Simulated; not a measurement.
**Run report: GeSe₂, band-structure calculation (part 1 of 2)**

System: GeSe₂ (P-3m1, 3 atoms in the cell).
Method: DFT, PBE0, plane waves, PAW, no spin polarisation.

The structure was built on a prototype by a generator. The geometry comes from this level: r2scan-rvv10. Figures and captions count atoms from 1; the log counts them from 0 in places.

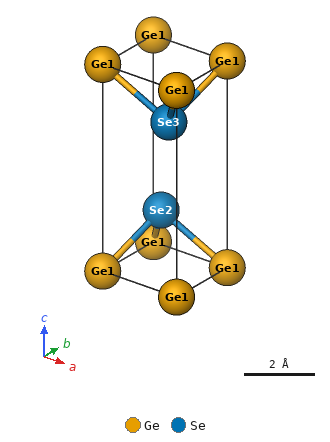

The structure as given in the input (ball-and-stick view of the cell of the calculation, seen slightly off an axis; atoms are numbered from 1 in the order of the input).

### The input
```yaml
crystal:
  lattice:
    - [3.5983198873, 0.0, 0.0]
    - [-1.7991599436, 3.1162364333, 0.0]
    - [0.0, 0.0, 6.1461564677]
  atoms:
    - { symbol: Ge, position: [0.0, 0.0, 0.0] }
    - { symbol: Se, position: [0.3333333333, 0.6666666667, 0.2423788663] }
    - { symbol: Se, position: [0.6666666667, 0.3333333333, 0.7576211337] }
kpoints:
  mp_grid: { grid: [6, 6, 4] }
  band_path:
    path:
      - [0.0, 0.0, 0.0]
      - [0.5, 0.0, 0.0]
      - [0.3333333333, 0.3333333333, 0.0]
      - [0.0, 0.0, 0.5]
      - [0.5, 0.0, 0.5]
      - [0.3333333333, 0.3333333333, 0.5]
      - [0.15, 0.0, 0.0]
      - [0.5, 0.0, 0.35]
    npoints: 1
hamiltonian:
  xc: pbe0
scf:
  occupations: { method: fixed }
  n_extra_bands: 4
output:
  forces: true
  stress: true
  eigenvalues: true
  write_density: true
  write_potential: true
  elf: true
  volumetric_format: npy
```

Run as:
```bash
dft run input.yaml --threads 2 --pin off --max-ram 2211MiB --backend cpu --events-out ev --progress --plain --runs-dir out
```

### The program's output
```
Warning: output.stress: scf.convergence.dr2_threshold = 1e-7 eV (the SCF's general default) is looser than the 3e-10 eV advised for a printed stress (1e-10 eV for each atom of the cell: 3). What an SCF threshold leaves in a stress goes as its square root, and in the free energy as the threshold itself, and one threshold admits the most on a small cell: of the crystals measured, under no hybrid functional and no lock of the moments, on runs that ended without the residual-converged pass, on stresses that held no estimate of that error, the worst erred by over 100 MPa in a component at 1e-7 eV an atom and by under 5 at 1e-10. Set scf.convergence.dr2_threshold to 3e-10 eV or tighter. The threshold is an SCF's pass mark: one that does not reach it within its budget of iterations ends unconverged, or closes short of it on a stop that the run arms, and scf.convergence.dr2_threshold's page says what that costs each kind of run
Warning: output.stress: scf.exx.energy_threshold = 1e-6 eV is looser than the 3e-8 eV advised for a stress under a hybrid functional (1e-8 eV for each atom of the cell: 3). Every SCF of the exchange loop can meet its threshold on dr2 while the loop round them stops early: no threshold on dr2 bounds what that leaves in the stress. Set scf.exx.energy_threshold to 3e-8 eV or tighter. The threshold is the loop's pass mark: a loop that does not reach it within its budget of cycles ends unconverged, and scf.exx.energy_threshold's page has the law
scf.n_extra_bands = 4 over 23 filled bands (N_el = 46.0): the run solves 27 bands
Engine: dft, aarch64-unknown-linux-gnu
Pseudopotentials: kind: paw
Pseudopotential: Ge, paw, valence charge 14, recommended cutoff 420 eV (normal), Ge.paw
Pseudopotential: Se, paw, valence charge 16, recommended cutoff 420 eV (normal), Se.paw
Functional definition: PBE0
  parameter a = 0.25
  parameter kappa = 0.804
  parameter beta = 0.06672455060314922
  exchange = (1 - a)*pbe_x(kappa = kappa, mu = beta*pi^2/3) + a*exact_x
  correlation = pbe_c(beta = beta)
davidson cushion auto → on  (no smearing: the cushion is to keep the highest requested band from converging to the state above it; pin scf.eigensolver.cushion to override)
Crystal: 3 atoms, lattice volume = 68.918 Å³
Basis set: ecut = 420 eV, 1305 PW (Γ), exchange–correlation on 50×50×90 points (8 copies of the dense FFT grid, shifted against one another)
Bands: 27, of which v1, the nominal top of the filled ones, is band 23 counted from 1 (22 counted from 0)
Symmetry: 12 space group operations
Space group: P-3m1 (ITA 164), of the structure as read, at distance tolerance 4.1e-5 Å
k-points: 24 of 144
Non-local potential: Ge, projectors of the file, l = 0: 2, l = 1: 2, l = 2: 3, l = 3: 1
Non-local potential: Se, projectors of the file, l = 0: 2, l = 1: 2, l = 2: 3, l = 3: 1
PAW form: soft (Blöchl's): semilocal exchange-correlation on the pseudo side does not see the compensation charge
PAW frozen core: Ge, regenerated for the run's functional, and the local potential with it (the file was generated under x = pbe(κ = 0.804, μ = 0.2195149727645171), c = pbe(β = 0.06672455060314922))
PAW frozen core: Se, regenerated for the run's functional, and the local potential with it (the file was generated under x = pbe(κ = 0.804, μ = 0.2195149727645171), c = pbe(β = 0.06672455060314922))
PAW one-centre angular grid: Ge, 590 points (default); XC on 64 Gauss nodes
PAW one-centre angular grid: Se, 590 points (default); XC on 64 Gauss nodes
Initial density: superposition of atomic densities (neutral atoms: chi_scale 0, normalization atom), corrected by the library's trained network
Initial wavefunctions: pseudopotential atomic-orbital guess
Functional: x = pbe(κ = 0.804, μ = 0.2195149727645171), c = pbe(β = 0.06672455060314922), warm-up for x = 0.75 pbe(κ = 0.804, μ = 0.2195149727645171) + 0.25 exact, c = pbe(β = 0.06672455060314922)
SCF iter   1: F=—  HF=-15233.461622 eV  |F-HF|=—  |Δ(HF+E_count)|=         —  Δρ=3.35e-3  dr2=1.95e-2  ethr=1.77e-3  ⟨swp⟩=6.1  Hψ=2489  notcnv=0
preconditioner: auto → none  [insulator: Δε(μ)=0.021 eV  Ē_g=9.773 eV  n_scr=22 (ndim 8)  ℏωp=17.9 eV  f_vac=0.075]
SCF iter   2: F=—  HF=-15233.460883 eV  |F-HF|=—  |Δ(HF+E_count)|=   7.40e-4  Δρ=2.13e-3  dr2=1.35e-2  ethr=4.24e-5  ⟨swp⟩=4.0  Hψ=1771  notcnv=0
iter 3 solved again at ethr=5.63e-7 eV; its pass at ethr=2.93e-5 eV (dr2=2.59e-4 eV) is discarded
SCF iter   3: F=—  HF=-15233.457706 eV  |F-HF|=—  |Δ(HF+E_count)|=   3.18e-3  Δρ=8.45e-4  dr2=2.63e-4  ethr=5.63e-7  ⟨swp⟩=3.5  Hψ=3303  notcnv=0
SCF iter   4: F=—  HF=-15233.457823 eV  |F-HF|=—  |Δ(HF+E_count)|=   1.17e-4  Δρ=1.49e-4  dr2=6.22e-6  ethr=5.63e-7  ⟨swp⟩=3.0  Hψ=1711  notcnv=0
SCF iter   5: F=—  HF=-15233.457835 eV  |F-HF|=—  |Δ(HF+E_count)|=   1.16e-5  Δρ=4.43e-5  dr2=7.22e-7  ethr=1.35e-8  ⟨swp⟩=4.0  Hψ=2190  notcnv=0
SCF iter   6: F=-15233.457835 eV  HF=-15233.457835 eV  |F-HF|=3.20e-8  |Δ(HF+E_count)|=   2.05e-7  Δρ=1.07e-5  dr2=3.62e-8  ethr=1.57e-9  ⟨swp⟩=3.8  Hψ=1944  notcnv=0
SCF 1 converged in 6 iterations: F = -15233.457835 eV  dr2 = 3.62e-8
  greatest PAW one-centre occupation: 1.000 electrons in one spin orbital (limit 2), on the Se atom at site 2 (counted from 0), in its partial waves of l = 2
Initial density: handed on by an earlier stage of this run
Initial wavefunctions: those handed on with the density
Functional: x = 0.75 pbe(κ = 0.804, μ = 0.2195149727645171) + 0.25 exact, c = pbe(β = 0.06672455060314922)
Frozen-core exchange: fock
iter 1 solved again at ethr=4.66e-5 eV; its pass at ethr=1.00e-1 eV (dr2=2.14e-2 eV) is discarded
SCF iter   1: F=—  HF=-15237.075142 eV  |F-HF|=—  |Δ(HF+E_count)|=         —  Δρ=8.56e-3  dr2=2.77e-2  ethr=4.66e-5  ⟨swp⟩=4.3  Hψ=3918  notcnv=0
preconditioner: auto → none  [insulator: Δε(μ)=1.011 eV  Ē_g=11.882 eV  n_scr=22 (ndim 8)  ℏωp=17.9 eV  f_vac=0.079]
SCF iter   2: F=—  HF=-15237.057842 eV  |F-HF|=—  |Δ(HF+E_count)|=   1.73e-2  Δρ=3.32e-3  dr2=8.07e-3  ethr=4.66e-5  ⟨swp⟩=3.0  Hψ=2015  notcnv=0
SCF iter   3: F=—  HF=-15237.056772 eV  |F-HF|=—  |Δ(HF+E_count)|=   1.07e-3  Δρ=1.53e-3  dr2=4.80e-3  ethr=1.21e-5  ⟨swp⟩=3.5  Hψ=1635  notcnv=0
SCF iter   4: F=—  HF=-15237.075484 eV  |F-HF|=—  |Δ(HF+E_count)|=   1.87e-2  Δρ=1.70e-3  dr2=1.10e-3  ethr=3.86e-6  ⟨swp⟩=3.8  Hψ=2114  notcnv=0
SCF iter   5: F=—  HF=-15237.075169 eV  |F-HF|=—  |Δ(HF+E_count)|=   3.15e-4  Δρ=3.64e-4  dr2=1.62e-4  ethr=2.03e-6  ⟨swp⟩=3.0  Hψ=1543  notcnv=0
SCF iter   6: F=—  HF=-15237.075769 eV  |F-HF|=—  |Δ(HF+E_count)|=   6.00e-4  Δρ=2.31e-4  dr2=5.80e-5  ethr=1.13e-7  ⟨swp⟩=3.9  Hψ=1795  notcnv=0
SCF iter   7: F=-15237.075753 eV  HF=-15237.075754 eV  |F-HF|=5.47e-7  |Δ(HF+E_count)|=   1.51e-5  Δρ=4.24e-5  dr2=6.52e-6  ethr=1.09e-7  ⟨swp⟩=3.0  Hψ=1629  notcnv=0
SCF 2 stopped early in 7 iterations: F = -15237.075753 eV  dr2 = 6.52e-6
  Residual-converged pass: ⟨swp⟩=4.0  Hψ=2264  notcnv=0  max |occ|·‖R‖ = 6.2e-6 eV (tolerance 6.7e-6 eV)  dr2=6.55e-6  dr2_onsite=1.67e-7  max |Δocc| = 0.0e0
hybrid outer 1: dexx = +2.347e-2 eV, tail = 2.10e-4 eV
Frozen-core exchange: fock
SCF iter   1: F=—  HF=-15237.076445 eV  |F-HF|=—  |Δ(HF+E_count)|=         —  Δρ=9.55e-5  dr2=4.22e-6  ethr=2.28e-6  ⟨swp⟩=2.4  Hψ=1451  notcnv=0
preconditioner: auto → none  [insulator: Δε(μ)=1.072 eV  Ē_g=11.889 eV  n_scr=22 (ndim 8)  ℏωp=17.9 eV  f_vac=0.081]
SCF iter   2: F=—  HF=-15237.076448 eV  |F-HF|=—  |Δ(HF+E_count)|=   3.29e-6  Δρ=2.94e-5  dr2=1.19e-6  ethr=7.04e-9  ⟨swp⟩=4.0  Hψ=2544  notcnv=0
SCF iter   3: F=—  HF=-15237.076451 eV  |F-HF|=—  |Δ(HF+E_count)|=   3.60e-6  Δρ=1.68e-5  dr2=1.99e-7  ethr=6.66e-10  ⟨swp⟩=3.8  Hψ=2115  notcnv=0  defer=4
SCF iter   4: F=—  HF=-15237.076452 eV  |F-HF|=—  |Δ(HF+E_count)|=   1.66e-7  Δρ=6.77e-6  dr2=2.52e-8  ethr=3.32e-10  ⟨swp⟩=3.7  Hψ=1627  notcnv=0  defer=4
SCF iter   5: F=—  HF=-15237.076452 eV  |F-HF|=—  |Δ(HF+E_count)|=   4.36e-8  Δρ=1.98e-6  dr2=4.83e-9  ethr=4.73e-11  ⟨swp⟩=3.0  Hψ=2088  notcnv=0
SCF iter   6: F=—  HF=-15237.076452 eV  |F-HF|=—  |Δ(HF+E_count)|=   4.31e-9  Δρ=2.18e-7  dr2=2.84e-9  ethr=3.02e-12  ⟨swp⟩=4.0  Hψ=2126  notcnv=0
SCF iter   7: F=—  HF=-15237.076452 eV  |F-HF|=—  |Δ(HF+E_count)|=   1.30e-8  Δρ=9.94e-7  dr2=1.86e-9  ethr=1.00e-12  ⟨swp⟩=5.2  Hψ=2118  notcnv=0
SCF iter   8: F=—  HF=-15237.076452 eV  |F-HF|=—  |Δ(HF+E_count)|=  5.71e-10  Δρ=1.53e-7  dr2=1.78e-10  ethr=1.00e-12  ⟨swp⟩=3.7  Hψ=1842  notcnv=0
SCF iter   9: F=-15237.076452 eV  HF=-15237.076452 eV  |F-HF|=2.73e-11  |Δ(HF+E_count)|=  6.53e-10  Δρ=2.29e-7  dr2=5.76e-11  ethr=1.00e-12  ⟨swp⟩=4.4  Hψ=1539  notcnv=0
SCF 3 converged in 9 iterations: F = -15237.076452 eV  dr2 = 5.76e-11
  Residual-converged pass: ⟨swp⟩=3.0  Hψ=1730  notcnv=0  max |occ|·‖R‖ = 2.6e-7 eV (tolerance 2.7e-7 eV)  dr2=5.78e-11  dr2_onsite=3.88e-12  max |Δocc| = 0.0e0
hybrid outer 2: dexx = +5.578e-6 eV, tail = 1.42e-7 eV, Δε = 3.22e-3 eV (about 1.54e-4 eV left of the loop's levels), ΔF = 6.23e-3 eV/Å (tail 1.79e-3)
Frozen-core exchange: fock
SCF iter   1: F=—  HF=-15237.076452 eV  |F-HF|=—  |Δ(HF+E_count)|=         —  Δρ=2.07e-6  dr2=1.33e-9  ethr=1.55e-9  ⟨swp⟩=3.3  Hψ=1480  notcnv=0
preconditioner: auto → none  [insulator: Δε(μ)=1.073 eV  Ē_g=11.889 eV  n_scr=22 (ndim 8)  ℏωp=17.9 eV  f_vac=0.081]
SCF iter   2: F=-15237.076452 eV  HF=-15237.076452 eV  |F-HF|=8.55e-11  |Δ(HF+E_count)|=   2.57e-9  Δρ=1.19e-6  dr2=3.77e-10  ethr=2.74e-12  ⟨swp⟩=4.4  Hψ=2670  notcnv=0  defer=2
SCF 4 converged in 2 iterations: F = -15237.076452 eV  dr2 = 3.77e-10
  Residual-converged pass: ⟨swp⟩=3.0  Hψ=1415  notcnv=0  max |occ|·‖R‖ = 2.5e-7 eV (tolerance 2.7e-7 eV)  dr2=3.77e-10  dr2_onsite=1.82e-10  max |Δocc| = 0.0e0
```

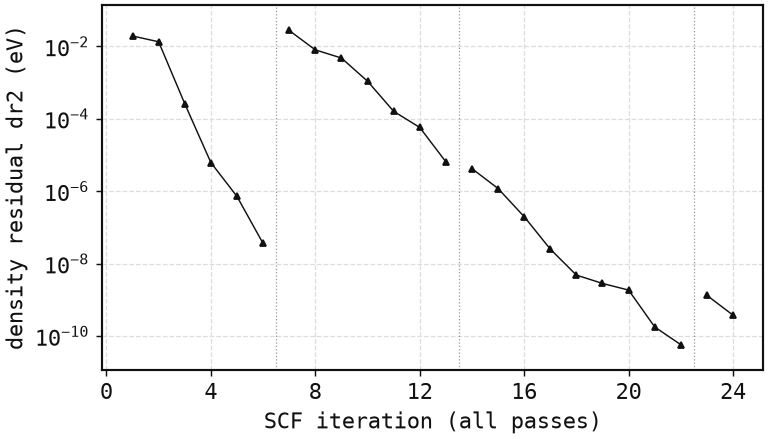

Convergence of the self-consistent field: density residual dr2 against the SCF iteration. The run starts with a semilocal functional; after that each stretch between dotted lines is one SCF of the hybrid functional between two exact rebuilds of the exchange operator by the outer loop. Early passes are stopped at a loose threshold. The passes take 6, 7, 9 and 2 iterations.

```
hybrid outer 3: dexx = +1.284e-9 eV, tail = 1.16e-9 eV, Δε = 9.35e-5 eV (about 2.17e-5 eV left of the loop's levels), ΔF = 2.50e-4 eV/Å (tail 1.03e-4)
NSCF: frozen V_eff on 8 k-points
hybrid SCF converged: 3 outer / 18 inner (+6 warm-up), last move |dexx| = 1.28e-9 eV, tail = 1.16e-9 eV
Stability not checked: this state was not tested for a lower state beside it, because the functional holds exact exchange (a hybrid, or Hartree-Fock), whose exchange loop this test does not read (fock_operator; see scf.lower_state_search)
Free energy (F): -15237.076452 eV
Frozen-core exchange: fock
Harris-Foulkes:  -15237.076452 eV  (|F-HF|=8.55e-11)
Internal energy: -15237.076452 eV  (E = F + TS)
E sigma→0 (E₀):  -15237.076452 eV
Fermi energy:    7.504532 eV
--- Per-component energies (eV) ---
  E_band       = -1057.283749
  E_kinetic    = 346.066494
  E_local      = -7569.216756  (includes V_loc(G=0)·N_el)
  E_nonlocal   = -770.560297
  E_hartree    = 3615.994143
  E_xc         = -218.102777
  E_vxc        = -201.031028  (∫ρ·V_xc dr)
  E_exx        = -210.013605  (= α·E_x^exact, valence–valence)
  E_paw        = -5700.594064  (= ΣΔE_a)
  E_vpaw       = 325.498250  (= ΣTr[D̂ρ^β])
  E_aug_tail   = -0.000856  (compensation charges beyond the density's cutoff)
  E_ewald      = -4728.054344
  E_core_change = -2.594389  (= ΣΔE_core)
  E_smearing   = -0.000000  (= −TS)
  E_closure    = 0.000000  (closes the sum)
  Σ components = -15237.076452   (vs F -15237.076452, Δ=0.00e0)
--- Forces (eV/Å), atoms counted from 1 ---
  atom   1  Ge    -0.00000000     0.00000000    -0.00000000
  atom   2  Se     0.00000000     0.00000000    -0.30213202
  atom   3  Se     0.00000000    -0.00000000     0.30213202
  max |Σ_I F_I| component: 4.63e-18 eV/Å
--- Stress (GPa, compression-positive) ---
       -0.167030      -0.000000       0.000000
       -0.000000      -0.167030      -0.000000
       -0.000000      -0.000000      -0.512946
  P = ⅓ Tr σ = -0.2823 GPa (-2.823 kbar)
--- Band table (eV; the first three rows and the last of 24) ---
```

Timing: the PBE0 single point behind this (3 atoms in its input) needed 3.7 min of wall time on 2 threads of Arm Neoverse N1. The host was shared with other jobs. The program was a development build.
